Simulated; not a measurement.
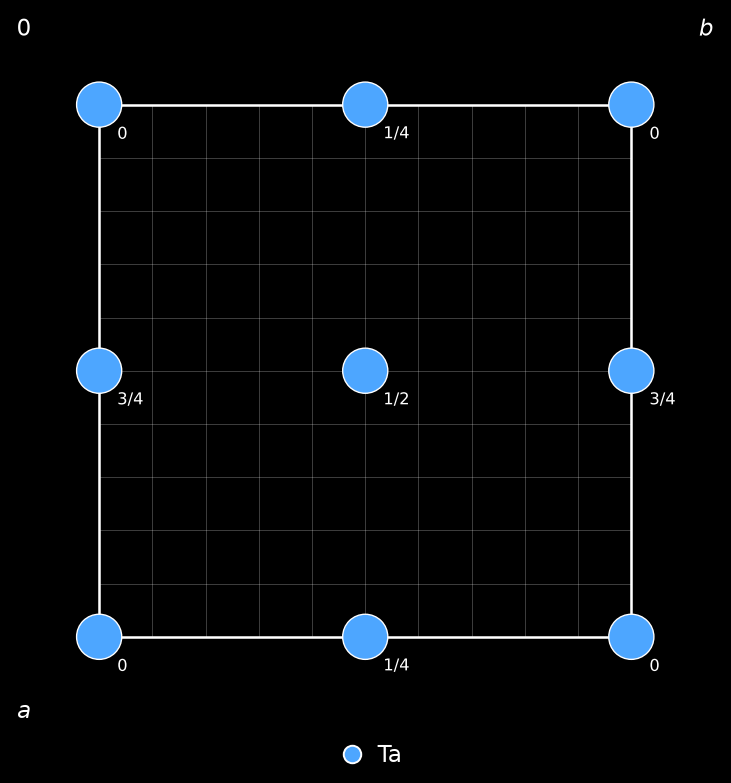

Plan of a unit cell projected along c (a down the page, b across); the numbers are heights as fractions of c, and atoms on the cell's edges are repeated. The grid marks tenths of a and b. Source: the end point of a relaxation with DFT r2SCAN, scalar-relativistic, plane waves, PAW; the starting structure was generated, so it need not be a known form of this composition. Symmetry computed with spglib at a tolerance of 0.002 Å; standard conventional cell.

a = 5.256 Å, b = 5.256 Å, c = 2.800 Å, α = 90.00°, β = 90.00°, γ = 90.00°.

Question: What does the cell contain?

Answer: 4 Ta: Ta, Z = 4.

Question: Give the fractional coordinates of all atoms, to two places.

Answer:
| atom | x | y | z |
| --- | --- | --- | --- |
| Ta | 0.00 | 0.00 | 0.00 |
| Ta | 0.00 | 0.50 | 0.25 |
| Ta | 0.50 | 0.50 | 0.50 |
| Ta | 0.50 | 0.00 | 0.75 |

Run time: the r2SCAN cell relaxation behind this (2 atoms in its input) took 6.1 min on one thread (processor not recorded). The program was a development build.
